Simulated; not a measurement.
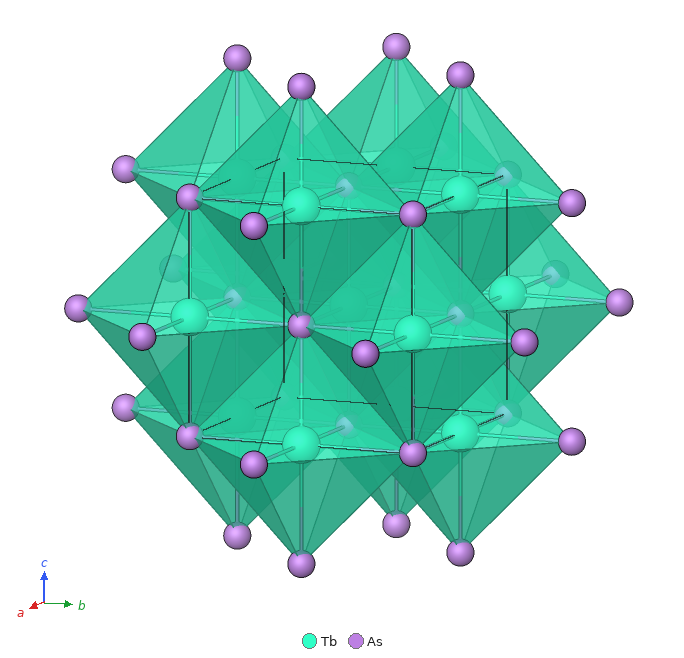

The figure gives a polyhedral picture of the atoms, viewed slightly off an axis. The edges of the conventional unit cell are marked. Some neighbours outside the box are added.

The composition is TbAs.

Q: Which prototype does it follow?

A: Rock salt (NaCl type).

Q: Describe the coordination of Tb.

A: Each Tb has six As in an octahedral arrangement.

Q: In how many dimensions do the bonds extend?

A: The bonds build a three-dimensional framework.

Q: How do the coordination polyhedra connect to each other, and what are they?

A: The polyhedra are TbAs6 octahedra; they share corners and edges.

The structure was taken from a structure type known for this compound. The cell was then strained or its atoms displaced on purpose. It was relaxed at fixed volume with the program, DFT PBE, scalar-relativistic, plane waves, PAW.

Run time: the PBE fixed-volume relaxation behind this (4 atoms in its input) took 32 s (wall time) on 2 threads of AMD EPYC 7R43 (Zen 3), with a peak memory of 0.75 GiB. The host was shared, and the program was a development build.
